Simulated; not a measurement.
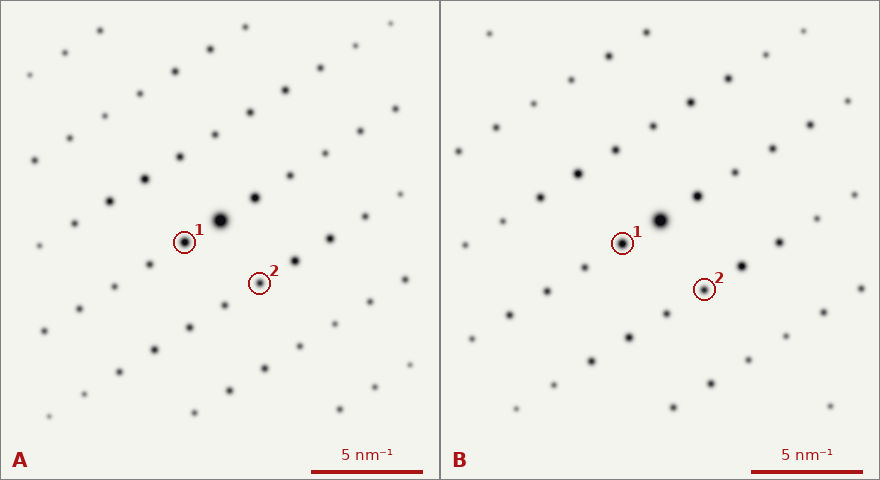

Kinematic electron diffraction patterns (300 kV, B = 0.5 Å², same scale) along [100] of the run's own cell, for the start and the end of one relaxation of PbO2 with the program, DFT PBE, scalar-relativistic, plane waves, PAW. k mesh 12×12×8. The start is a generated model structure, and the relaxation ends in the nearest stationary point of its symmetry, not necessarily the ground state. Spot 1 is 0 0 -1 and spot 2 is 0 1 0 in both.

Start structure:

```
Pb O
1.0
     3.08023    0.00000    0.00000
    -1.54012    2.66756    0.00000
     0.00000    0.00000    4.96906
Pb O
1 2
Direct
  0.00000 0.00000 0.00000
  0.33333 0.66667 0.25200
  0.66667 0.33333 0.74800
```

Q: Which pattern belongs to the start structure, and which to the relaxed one?

A: B is the start: its cell gives d(1) = 4.969 Å, d(2) = 2.668 Å and an angle of 90.0°. A is the relaxed structure, with d(1) = 5.318 Å (+7.0 %), d(2) = 2.958 Å (+10.9 %) and 90.0°.

Q: Name reflections whose intensity changes strongly on relaxation.

A: 0 0 3 goes from 25 to 10 % of the strongest spot; 0 1 -4 goes from 6.5 to 15 % of the strongest spot; 0 1 3 goes from 7.6 to 15 % of the strongest spot.

Q: Summarise the relaxation behind the change.

A: The volume changed by +31.6 % to 17.91 Å³ an atom; with the mean shift removed, the atoms moved by up to 0.28 Å relative to the cell; the space group stayed P-3m1 (No. 164); the free energy fell by 320 meV an atom. Relaxed cell: a = 3.416 Å, b = 3.416 Å, c = 5.318 Å, α = 90.00°, β = 90.00°, γ = 120.00°.

Time and hardware: the PBE cell relaxation behind this (3 atoms in its input) took 64 s of wall time on 2 threads of Arm Neoverse V2, with a peak memory of 0.43 GiB. The command was `dft run input.yaml --threads 2 --pin off --max-ram 2662MiB --backend cpu --events-out ev --progress --plain --runs-dir out`. The host was shared, so the time is rough. The program was a development build.
